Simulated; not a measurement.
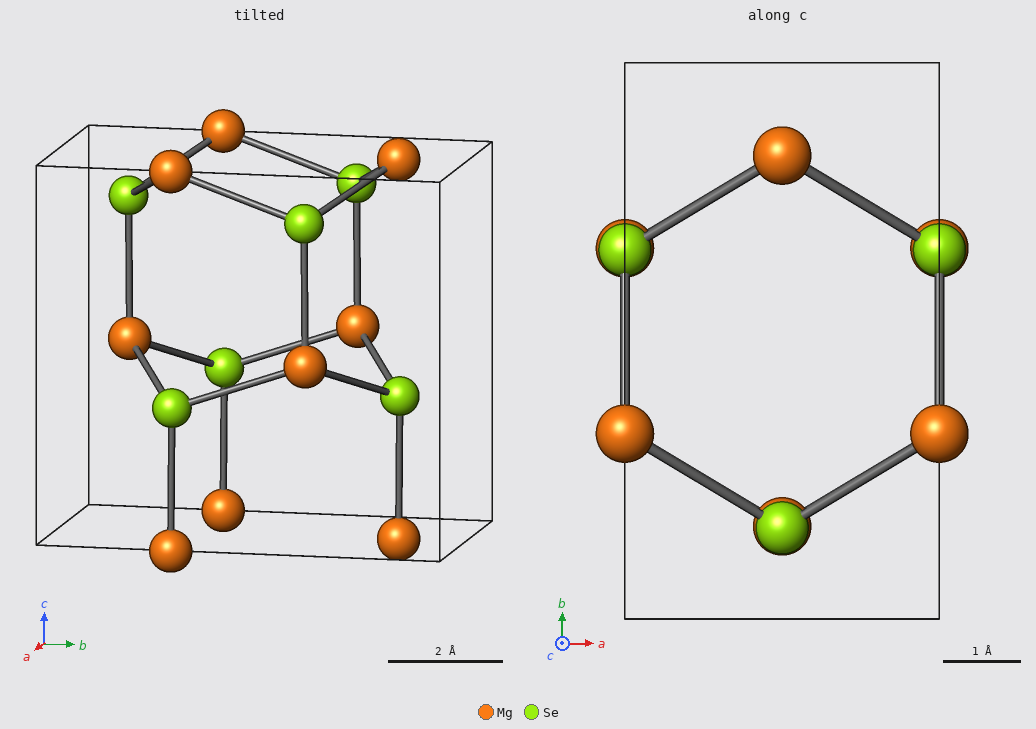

Ball-and-stick representation of a periodic structure, projected slightly off an axis and along the c axis. One conventional unit cell is framed, with atoms on its boundary repeated.

MgSe, space group Cmc2_1 (No. 36), a = 4.136 Å, b = 7.314 Å, c = 6.812 Å, α = 90.00°, β = 90.00°, γ = 90.00°. The structure comes from a structure type filled with these elements by a generator (whether the compound takes this form wasn't checked). The cell was then strained or its atoms displaced on purpose. A calculation with the program used it as input.

This one geometry was computed with an electronic-structure code (DFT, plane waves, PAW) at three levels of theory: HSE06, r2SCAN and PBE. It was relaxed with r2SCAN and then strained.

> How does the band gap change with the level of theory?

PBE: a gap of 2.75 eV, direct; r2SCAN: a gap of 3.45 eV, direct; HSE06: a gap of 3.73 eV, direct.

> Collect the results in a table.

| level | cutoff (eV) | k-mesh of the run's cell | gap (eV) | pressure (GPa) |
| --- | --- | --- | --- | --- |
| HSE06 | 420 | 6×6×4 | 3.73 | 1.2 |
| r2SCAN | 500 | 12×12×4 | 3.45 | 1.1 |
| PBE | 420 | 12×12×4 | 2.75 | 2.2 |

Gaps are taken on the k-mesh or band path of each run.

Wall-clock times with 4 atoms in the input: PBE single point, 12 s; r2SCAN single point, 27 s; HSE06 single point, 2.5 min. They ran on 4 threads (processor not recorded). Each time covers all that its run computed. The program was a development build.
